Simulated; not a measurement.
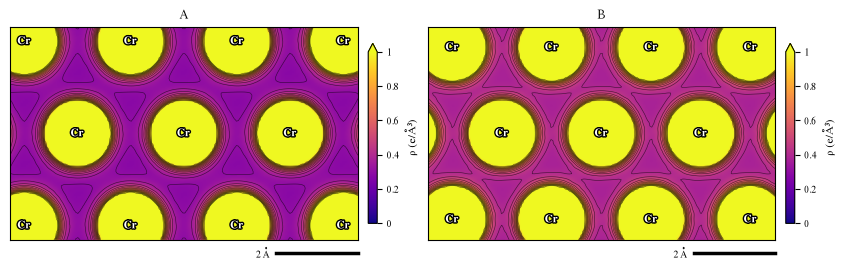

Cr. The valence charge density (pseudo) of two cells that differ in size, on the (010) plane of each (indices in the axes of the calculation cell), at one length scale and on one colour scale: A has 12.6 Å³ an atom and B 10.3.

The calculation used DFT, r2SCAN, plane waves (500 eV) with PAW, scalar-relativistic.

The density is the valence pseudo-density of a PAW calculation; it isn't the true density close to the nuclei.

The larger cell:

```xyz
1
Lattice="0.0000 1.8459 1.8459 1.8459 0.0000 1.8459 1.8459 1.8459 0.0000" Properties=species:S:1:pos:R:3 pbc="T T T"
Cr    0.0000    0.0000    0.0000
```

The smaller cell: a = 2.438 Å, b = 2.438 Å, c = 2.438 Å, α = 60.00°, β = 60.00°, γ = 60.00°.

What does the compression do to the bonding and the properties?

From the larger cell to the smaller, the shortest Cr–Cr contact goes from 2.61 to 2.44 Å, and the density at its midpoint from 0.31 to 0.4 e/Å³; the pressure goes from −17 to 42 GPa.

Of two timed runs behind this (r2SCAN equation of state), the shorter took 5.2 s of wall time and the longer 6.3 s, on one thread of Intel Xeon Platinum 8259CL (Skylake/Cascade Lake). The hosts were shared, so the times are rough. The program was a development build.
